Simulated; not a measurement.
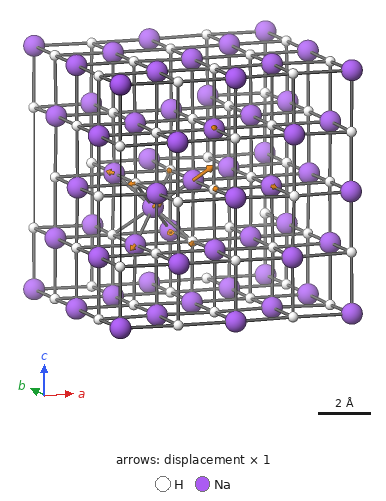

A relaxation of a defect cell of composition H32Na33. The starting structure is drawn; orange arrows show the displacements, at their true length.

Style: ball-and-stick. Shown: the cell of the calculation (origin shifted), slightly off an axis.

These are results of an electronic-structure code, DFT, PBEsol, PAW, plane waves, not measurements. (plane-wave cutoff 420 eV; k-point mesh 1 × 1 × 1; mesh shifted by (0.25, 0.25, 0.25); collinear spin; atoms relaxed in a fixed cell; force threshold 0.03 eV/Å; at most 80 steps)

Which element moves most?

Answer. Sodium: up to 1.13 Å, against 0.33 Å for hydrogen.

Describe the change and its energy.

Answer. A Na atom moves most: 1.13 Å along [1 −1 1]. Largest moves by element: Na 1.13 Å, H 0.33 Å. The cell doesn't change. Among the contacts that change: H–Na 2.378 → 3.479 Å, H–Na 2.412 → 3.486 Å, H–Na 2.419 → 3.452 Å, Na–Na 3.404 → 2.780 Å. Bonds break: H–Na (2.38 → 3.48 Å), H–Na (2.41 → 3.49 Å). Bond angles that change, for instance: H–Na–H 90.5° → 116.6°, Na–H–Na 125.1° → 150.5°, H–Na–H 90.7° → 115.6°. After 8 geometry steps the energy has fallen by 2.359 eV per cell of the calculation. Largest force component: 1.6 eV/Å at the start, 0.0045 eV/Å at the end. The program noted that the starting moments weren't kept. Cost: 110 s on 7 threads of Arm Neoverse-V2, peak memory 2.4 GiB.
